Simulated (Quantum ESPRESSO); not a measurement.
# ZnO (Cmmm) in Quantum ESPRESSO: convergence with k mesh

Aim: find how far k mesh must go before the results for ZnO settle, at PBE. This setting moves, with any that are tied to it; all else stays.

Everything below comes from runs of Quantum ESPRESSO 7.5. Logs are shortened: lines on timing, memory, paths and dates and some standing lists are left out, and cuts for length are marked.

## (1) The structure

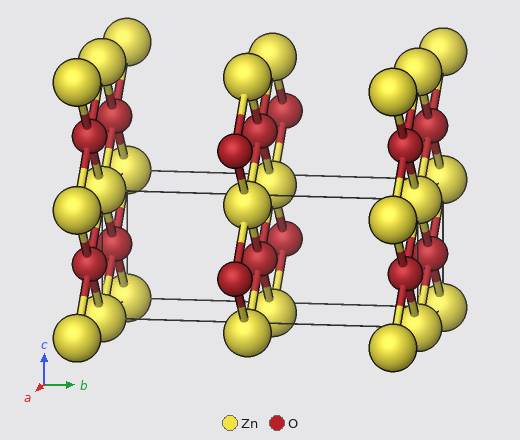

The structure, seen slightly off an axis (zinc yellow, oxygen red).

The cell was built by a generator and needn't be a form met in nature.

## (2) With k mesh 2 × 2 × 1

Input file pw.in:

```
&CONTROL
  calculation = 'scf'
  prefix = 'pwscf'
  outdir = './tmp'
  pseudo_dir = './pseudo'
  tprnfor = .true.
  tstress = .true.
  disk_io = 'nowf'
/
&SYSTEM
  ibrav = 0
  nat = 2
  ntyp = 2
  ecutwfc = 91
  nbnd = 20
  occupations = 'smearing'
  smearing = 'mv'
  degauss = 0.00734986
/
&ELECTRONS
  conv_thr = 4d-10
  electron_maxstep = 120
  mixing_beta = 0.5
/
ATOMIC_SPECIES
Zn    65.3800 Zn.upf
O     15.9990 O.upf
CELL_PARAMETERS angstrom
   1.4332300000   -3.5270800000    0.0000000000
   1.4332300000    3.5270800000    0.0000000000
   0.0000000000    0.0000000000    2.8384900000
ATOMIC_POSITIONS crystal
Zn     0.0000000000    0.0000000000    0.0000000000
O      0.5000000000    0.5000000000    0.5000000000
K_POINTS automatic
2 2 1 0 0 0
```

Potentials or basis: unnamed-code NC SR PBE.

Started as:

```
> OMP_NUM_THREADS=1 pw.x -in pw.in > pw.out
```

pw.out:

```text
[... set-up lines left out ...]
     Self-consistent Calculation

     iteration #  1     ecut=    91.00 Ry     beta= 0.50
     Davidson diagonalization with overlap
     ethr =  1.00E-02,  avg # of iterations =  5.0

     total energy              =    -451.76797865 Ry
     estimated scf accuracy    <       0.67630035 Ry

     iteration #  2     ecut=    91.00 Ry     beta= 0.50
     Davidson diagonalization with overlap
     ethr =  2.60E-03,  avg # of iterations =  2.0

     total energy              =    -451.95530065 Ry
     estimated scf accuracy    <       0.39308612 Ry

     iteration #  3     ecut=    91.00 Ry     beta= 0.50
     Davidson diagonalization with overlap
     ethr =  1.51E-03,  avg # of iterations =  2.0

     total energy              =    -452.00817183 Ry
     estimated scf accuracy    <       0.01226137 Ry

     iteration #  4     ecut=    91.00 Ry     beta= 0.50
     Davidson diagonalization with overlap
     ethr =  4.72E-05,  avg # of iterations =  4.7

     total energy              =    -452.01119920 Ry
     estimated scf accuracy    <       0.05008663 Ry

     iteration #  5     ecut=    91.00 Ry     beta= 0.50
     Davidson diagonalization with overlap
     ethr =  4.72E-05,  avg # of iterations =  1.0

     total energy              =    -452.01102105 Ry
     estimated scf accuracy    <       0.00956931 Ry

     iteration #  6     ecut=    91.00 Ry     beta= 0.50
     Davidson diagonalization with overlap
     ethr =  3.68E-05,  avg # of iterations =  1.0

     total energy              =    -452.01155919 Ry
     estimated scf accuracy    <       0.00001157 Ry

     iteration #  7     ecut=    91.00 Ry     beta= 0.50
     Davidson diagonalization with overlap
     ethr =  4.45E-08,  avg # of iterations =  3.0

     total energy              =    -452.01156087 Ry
     estimated scf accuracy    <       0.00015971 Ry

     iteration #  8     ecut=    91.00 Ry     beta= 0.50
     Davidson diagonalization with overlap
     ethr =  4.45E-08,  avg # of iterations =  1.0

     total energy              =    -452.01156414 Ry
     estimated scf accuracy    <       0.00001241 Ry

     iteration #  9     ecut=    91.00 Ry     beta= 0.50
     Davidson diagonalization with overlap
     ethr =  4.45E-08,  avg # of iterations =  1.0

     total energy              =    -452.01156439 Ry
     estimated scf accuracy    <       0.00000071 Ry

     iteration # 10     ecut=    91.00 Ry     beta= 0.50
     Davidson diagonalization with overlap
     ethr =  2.73E-09,  avg # of iterations =  1.0

     total energy              =    -452.01156444 Ry
     estimated scf accuracy    <       0.00000069 Ry

     iteration # 11     ecut=    91.00 Ry     beta= 0.50
     Davidson diagonalization with overlap
     ethr =  2.66E-09,  avg # of iterations =  1.0

     total energy              =    -452.01156450 Ry
     estimated scf accuracy    <       0.00000011 Ry

     iteration # 12     ecut=    91.00 Ry     beta= 0.50
     Davidson diagonalization with overlap
     ethr =  4.40E-10,  avg # of iterations =  1.0

     End of self-consistent calculation

          k = 0.0000 0.0000 0.0000 (  2837 PWs)   bands (ev):

  -117.5955 -71.7824 -71.7636 -71.6827 -10.7122   0.9300   1.4873   1.5853
     1.6299   1.7066   5.1211   5.2626   5.3695   7.6676  17.5573  17.8287
    21.9123  24.6573  25.7614  26.7161

          k =-0.6641-0.2699 0.0000 (  2838 PWs)   bands (ev):

  -117.5951 -71.7902 -71.7629 -71.6822  -9.7641  -0.3715   0.4220   1.0174
     1.6477   1.7254   3.0294   6.1682   7.6779  11.8422  14.3158  16.4357
    20.7087  22.6303  24.6456  29.4149

          k =-1.3282 0.0000 0.0000 (  2840 PWs)   bands (ev):

  -117.5955 -71.7825 -71.7636 -71.6828 -10.6055   0.9300   1.5834   1.6634
     1.6819   1.7452   3.3932   5.1981   5.4293  10.2979  12.2410  21.8715
    24.2531  26.1003  26.5669  26.9195

     the Fermi energy is     7.7107 ev

!    total energy              =    -452.01156451 Ry
     estimated scf accuracy    <          1.5E-10 Ry
     smearing contrib. (-TS)   =      -0.00133866 Ry
     internal energy E=F+TS    =    -452.01022584 Ry

     The total energy is F=E-TS. E is the sum of the following terms:
     one-electron contribution =    -358.30310796 Ry
     hartree contribution      =     185.62477755 Ry
     xc contribution           =     -54.30000430 Ry
     ewald contribution        =    -225.03189114 Ry

     convergence has been achieved in  12 iterations

     Forces acting on atoms (cartesian axes, Ry/au):

     atom    1 type  1   force =     0.00000000    0.00000000    0.00000000
     atom    2 type  2   force =     0.00000000    0.00000000    0.00000000

     Total force =     0.000000     Total SCF correction =     0.000000

     Computing stress (Cartesian axis) and pressure

          total   stress  (Ry/bohr**3)                   (kbar)     P=       -4.75
   0.00134921   0.00000000   0.00000000          198.48        0.00        0.00
  -0.00000000   0.00008165   0.00000000           -0.00       12.01        0.00
   0.00000000   0.00000000  -0.00152781            0.00        0.00     -224.75

=------------------------------------------------------------------------------=
   JOB DONE.
=------------------------------------------------------------------------------=
```

It took 8.1 s on 1 thread of Arm Neoverse N1, shared host; peak memory 0.06 GiB.

What came out:

| Item | Value |
| --- | --- |
| Free energy | -6149.9306 eV |
| Pressure | -0.5 GPa |
| Band gap on the k mesh | none (metal or under the smearing width) |

## (3) With k mesh 3 × 3 × 3

Edit pw.in of step 2 so:

```diff
@@ -35,2 +35,2 @@
 K_POINTS automatic
-2 2 1 0 0 0
+3 3 3 0 0 0
```

Potentials or basis: unnamed-code NC SR PBE.

Started as:

```
> OMP_NUM_THREADS=1 pw.x -in pw.in > pw.out
```

Run time: 17 s. Hardware: 1 thread of Arm Neoverse N1, shared host; peak memory 0.06 GiB.

Results:

| Quantity | Value |
| --- | --- |
| Free energy | -6151.2889 eV |
| Pressure | -0.3 GPa |
| Band gap on the k mesh | 0.39 eV, indirect (least direct gap 2.30 eV) |

## (4) With k mesh 4 × 4 × 4

Edit pw.in of step 3 so:

```diff
@@ -35,2 +35,2 @@
 K_POINTS automatic
-3 3 3 0 0 0
+4 4 4 0 0 0
```

Started as:

```
> OMP_NUM_THREADS=1 pw.x -in pw.in > pw.out
```

Run time: 41 s. Hardware: 1 thread of Arm Neoverse N1, shared host; peak memory 0.07 GiB.

Results:

```yaml
Free_energy: -6151.3927 eV
Pressure: -0.2 GPa
Band_gap_on_the_k_mesh: none (metal or under the smearing width)
```

## (5) With k mesh 6 × 6 × 5

Edit pw.in of step 4 so:

```diff
@@ -35,2 +35,2 @@
 K_POINTS automatic
-4 4 4 0 0 0
+6 6 5 0 0 0
```

Started as:

```
> OMP_NUM_THREADS=1 pw.x -in pw.in > pw.out
```

Run time: 77 s. Hardware: 1 thread of Arm Neoverse N1, shared host; peak memory 0.09 GiB.

Results:

```yaml
Free_energy: -6151.4230 eV
Pressure: -0.2 GPa
Band_gap_on_the_k_mesh: none (metal or under the smearing width)
```

## (6) With k mesh 8 × 8 × 7

Edit pw.in of step 5 so:

```diff
@@ -35,2 +35,2 @@
 K_POINTS automatic
-6 6 5 0 0 0
+8 8 7 0 0 0
```

Potentials or basis: unnamed-code NC SR PBE.

Started as:

```
> OMP_NUM_THREADS=1 pw.x -in pw.in > pw.out
```

Wall time 3 min (1 thread of Arm Neoverse N1, shared host); peak memory 0.13 GiB.

The run converged. Its results:

```yaml
Free_energy: -6151.4281 eV
Pressure: -0.2 GPa
Band_gap_on_the_k_mesh: none (metal or under the smearing width)
```

## (7) With k mesh 9 × 9 × 8

Edit pw.in of step 6 so:

```diff
@@ -35,2 +35,2 @@
 K_POINTS automatic
-8 8 7 0 0 0
+9 9 8 0 0 0
```

Started as:

```
> OMP_NUM_THREADS=1 pw.x -in pw.in > pw.out
```

It took 4.4 min on 1 thread of Arm Neoverse N1, shared host; peak memory 0.17 GiB.

The run converged. Its results:

```yaml
Free_energy: -6151.4283 eV
Pressure: -0.2 GPa
Band_gap_on_the_k_mesh: none (metal or under the smearing width)
```

## (8) With k mesh 10 × 10 × 9

Edit pw.in of step 7 so:

```diff
@@ -35,2 +35,2 @@
 K_POINTS automatic
-9 9 8 0 0 0
+10 10 9 0 0 0
```

Started as:

```
> OMP_NUM_THREADS=1 pw.x -in pw.in > pw.out
```

It took 5.4 min on 1 thread of Arm Neoverse N1, shared host; peak memory 0.19 GiB.

It converged, with:

| Quantity | Value |
| --- | --- |
| Free energy | -6151.4286 eV |
| Pressure | -0.2 GPa |
| Band gap on the k mesh | none (metal or under the smearing width) |

## (9) With k mesh 12 × 12 × 11

Edit pw.in of step 8 so:

```diff
@@ -35,2 +35,2 @@
 K_POINTS automatic
-10 10 9 0 0 0
+12 12 11 0 0 0
```

Potentials or basis: unnamed-code NC SR PBE.

Started as:

```
> OMP_NUM_THREADS=1 pw.x -in pw.in > pw.out
```

It took 9.1 min on 1 thread of Arm Neoverse N1, shared host; peak memory 0.28 GiB.

Results (log left out):

```yaml
Free_energy: -6151.4286 eV
Pressure: -0.2 GPa
Band_gap_on_the_k_mesh: none (metal or under the smearing width)
```

## (10) With k mesh 14 × 14 × 13

Edit pw.in of step 9 so:

```diff
@@ -35,2 +35,2 @@
 K_POINTS automatic
-12 12 11 0 0 0
+14 14 13 0 0 0
```

Started as:

```
> OMP_NUM_THREADS=1 pw.x -in pw.in > pw.out
```

It took 11 min on 1 thread of Arm Neoverse N1, shared host.

The calculation hadn't finished when its time ran out.

## (11) Result

| k mesh | energy less the tightest run, at zero smearing (meV/atom) | pressure (GPa) | gap on the mesh (eV) | SCF cycles | CPU time (s) | peak memory (GiB) |
| --- | --- | --- | --- | --- | --- | --- |
| 2 × 2 × 1 | 748.99 | -0.48 | 0.000 | 12 | 8.1 | 0.06 |
| 3 × 3 × 3 | 69.87 | -0.31 | 0.389 | 11 | 17 | 0.06 |
| 4 × 4 × 4 | 17.98 | -0.21 | 0.000 | 10 | 41 | 0.07 |
| 6 × 6 × 5 | 2.82 | -0.24 | 0.000 | 10 | 77 | 0.09 |
| 8 × 8 × 7 | 0.26 | -0.24 | 0.000 | 11 | 180 | 0.13 |
| 9 × 9 × 8 | 0.15 | -0.24 | 0.000 | 11 | 270 | 0.17 |
| 10 × 10 × 9 | 0.03 | -0.24 | 0.000 | 11 | 320 | 0.19 |
| 12 × 12 × 11 | 0.00 | -0.24 | 0.000 | 11 | 550 | 0.28 |
| 14 × 14 × 13 | timed out after 680 s | - | - | - | - | - |

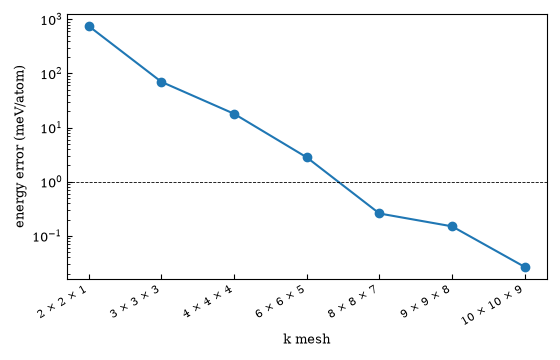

Size of the energy error against the tightest run, which is left out; errors under 0.01 meV/atom are drawn at 0.01, and the dashed line marks 1 meV/atom.

Against the tightest run, the energy stays within 1 meV/atom from 8 × 8 × 7 on; the pressure stays within 0.1 GPa from 3 × 3 × 3 on; the gap on the mesh stays within 0.01 eV from 4 × 4 × 4 on. Meshes of other sizes hit other points, so gaps and Fermi surfaces needn't settle smoothly. The tightest run that finished is the yardstick and may itself not be fully converged.
